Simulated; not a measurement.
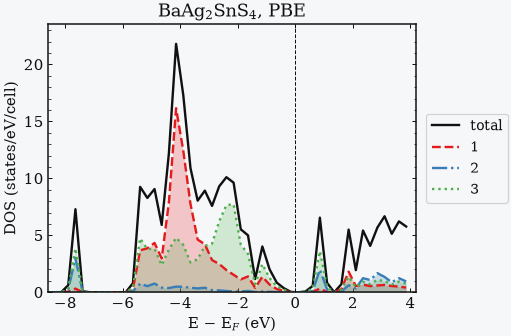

Density of states. Energies are counted from the Fermi level. The partial curves are projected on Löwdin-orthogonalised atomic shells; they sum to less than the total at higher energies, where shells without a projector contribute.

The material is BaAg₂SnS₄, space group I222 (No. 23), 8 atoms in the cell, a structure borrowed from another compound; a = 6.49 Å, b = 6.49 Å, c = 6.49 Å, α = 115.21°, β = 111.24°, γ = 102.23°.

Computed with an electronic-structure code: DFT with PBE, PAW plane waves, no spin polarisation, 5×5×5 k mesh, 420 eV cutoff, Fermi-Dirac smearing of 0.017 eV.

Q: The numbered curves are projections. Which is which? The candidates: Ag, S, Sn.

A: 1 is Ag; 2 is Sn; 3 is S.

Q: Metal or insulator, going by the density of states?

A: There is a gap; over the k points computed it is 0.25 eV.

The structure was built from a prototype or by substitution, so it need not be a known phase. The atoms aren't at rest in this cell (largest force 0.3 eV/Å), so the relaxed material can differ.

Cost: the run behind this (8 atoms in its input) needed 81 s of wall time on one thread (processor not recorded). The program was a development build.
